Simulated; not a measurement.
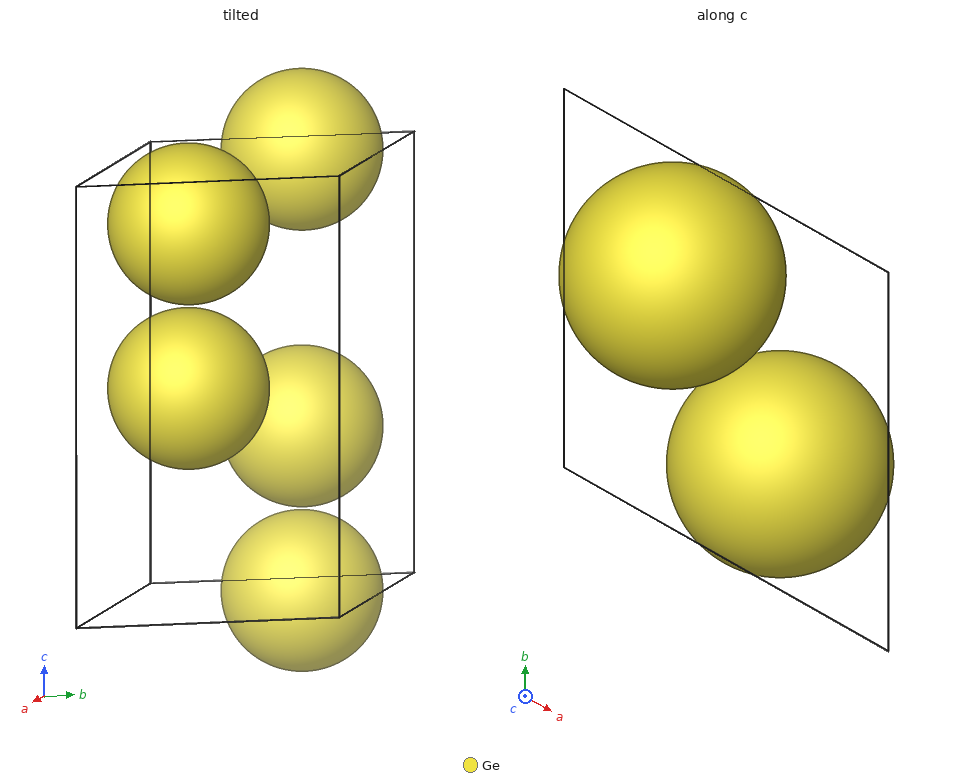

Space-filling representation of a periodic structure, projected slightly off an axis and along the c axis. Thin lines show the simulation cell, with boundary atoms drawn in all their periodic places.

Input used:
```yaml
crystal:
  lattice:
    - [3.9176629032, 0.0, 0.0]
    - [-1.9588314516, 3.4620363241, 0.0]
    - [0.0, 0.0, 6.5928195166]
  atoms:
    - { symbol: Ge, position: [0.3343065166, 0.6686130331, 0.0009961241] }
    - { symbol: Ge, position: [0.6656934834, 0.3313869669, 0.5009961241] }
    - { symbol: Ge, position: [0.3343065166, 0.6686130331, 0.3740038759] }
    - { symbol: Ge, position: [0.6656934834, 0.3313869669, 0.8740038759] }
kpoints:
  mp_grid: { grid: [6, 6, 4] }
  band_path:
    path:
      - [0.0, 0.0, 0.0]
      - [0.5, 0.0, 0.0]
      - [0.3333333333, 0.3333333333, 0.0]
      - [0.0, 0.0, 0.5]
      - [0.5, 0.0, 0.5]
      - [0.3333333333, 0.3333333333, 0.5]
      - [0.0, 0.0, 0.05]
      - [0.0, 0.0, 0.15]
    npoints: 1
hamiltonian:
  xc: hse06
scf:
  occupations: { method: fermi_dirac, width: 0.02 }
  n_extra_bands: 5
output:
  forces: true
  stress: true
  eigenvalues: true
```

Results below were computed with DFT, HSE06, plane waves, PAW; the settings were plane-wave cutoff 420 eV, k-point mesh 6×6×4, Fermi-Dirac smearing of 0.02 eV, no spin polarisation.

### What does the calculation say: metal or gapped?

A semiconductor at this level, with a gap of 0.44 eV, direct.

### Would the cell expand or shrink if it could?

The computed pressure is 2.0 GPa (compressed: it would expand). The stress isn't hydrostatic: its largest component is 3.8 GPa in size.

The structure was taken from a structure type filled with this element by a generator (whether the element takes this form wasn't checked). The cell was then strained or its atoms displaced on purpose. It was run through an electronic-structure code as a DFT input.

Time and hardware: the HSE06 single point behind this (4 atoms in its input) took 4.2 min on 2 threads (processor not recorded). The program was a development build.
